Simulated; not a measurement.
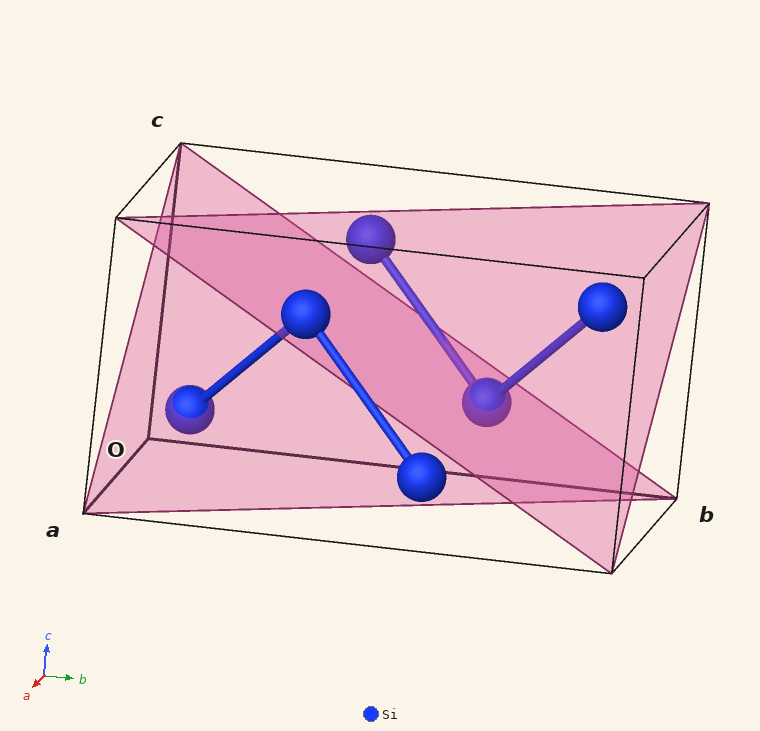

For Si, coordinates from a relaxation with DFT, PBE, plane waves (420 eV) with PAW, scalar-relativistic; the starting structure was generated, so it need not be a known form of this composition: every member of one family of equally spaced planes, hx + ky + lz = a whole number, that cuts the unit cell is shaded (one member passes through the origin O, touching the cell only at an edge or corner). Geometry calculated from the standardised cell; symmetry tolerance 0.002 Å.

a = 2.660 Å, b = 6.797 Å, c = 3.649 Å, α = 90.00°, β = 111.31°, γ = 90.00°.

Index the planes.

Answer. (1 1 1); the opposite sign names the same planes. The member next to the origin meets the axes a at 1, b at 1, c at 1.

What is the spacing?

Answer. d = 1.673 Å.

Which atoms of the cell lie in these planes (within 0.03 Å)?

Answer. No atom.

Time and hardware: the PBE relaxation behind this (2 atoms in its input) took 46 s of wall time on one thread of Intel Xeon Platinum 8259CL (Skylake/Cascade Lake). The host was shared, and the program was a development build.
